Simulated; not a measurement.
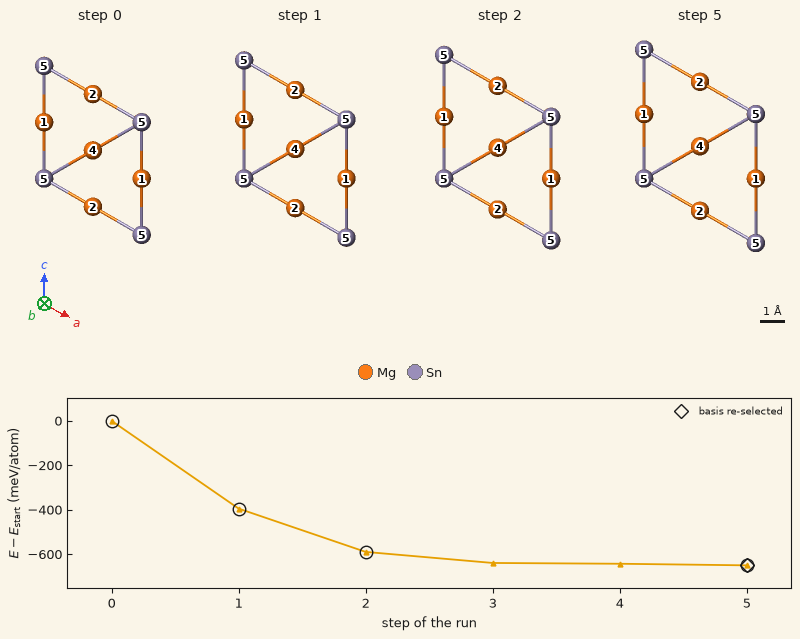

Frames of a relaxation of a crystal of Mg4Sn (a generated structure, set up in Im-3m) (coarse preliminary run), marked on the history of the run. A ball-and-stick model of the cell of the calculation, seen along the b axis.

All numbers below come from DFT PBE, scalar-relativistic, plane waves, PAW. (plane-wave cutoff 420 eV; k-point mesh 4 × 4 × 4; occupations gaussian; smearing width 0.1 eV; no spin polarisation; cell and atoms relaxed; force threshold 0.04 eV/Å; at most 70 steps)

### Describe the path.

The energy falls by 650 meV per atom in 4 accepted moves (5 points after the start). All forces vanish by symmetry, so only the cell relaxes. Pressure: 29.47 GPa at the start and 0.39 GPa at the end. At 1 point the geometry stayed and the basis and grid were re-selected for the new cell (energy shift of 7.2 meV per atom at most each time). No atom moves by more than 0.005 Å relative to the cell. Cell: a = b = c 5.011 → 5.738 Å (+14.5 %). Volume +50.2 %. Among the contacts that change: Mg–Sn 2.505 → 2.869 Å. The space group stays Im-3m (No. 229). Cost: 11 s on 1 thread of Arm Neoverse V1 (shared host), peak memory 0.37 GiB. Energy changes below include the shifts from bases selected anew. From step 0 to 1: volume +15.3 %, energy −395 meV per atom. From step 1 to 2: volume +14.6 %, energy −195 meV per atom. From step 2 to 5: volume +13.6 %, energy −60.4 meV per atom.

```json
{"step": "0", "E − E(0), meV/atom": "0.00", "pressure, GPa": "29.47", "volume, Å³/atom": "19.369", "note": ""}
{"step": "1", "E − E(0), meV/atom": "-394.55", "pressure, GPa": "14.55", "volume, Å³/atom": "22.342", "note": ""}
{"step": "2", "E − E(0), meV/atom": "-589.33", "pressure, GPa": "5.48", "volume, Å³/atom": "25.605", "note": ""}
{"step": "3", "E − E(0), meV/atom": "-639.01", "pressure, GPa": "1.26", "volume, Å³/atom": "28.073", "note": ""}
{"step": "4", "E − E(0), meV/atom": "-642.56", "pressure, GPa": "-0.09", "volume, Å³/atom": "29.092", "note": ""}
{"step": "5", "E − E(0), meV/atom": "-649.75", "pressure, GPa": "0.39", "volume, Å³/atom": "29.092", "note": "same geometry, new basis"}
```
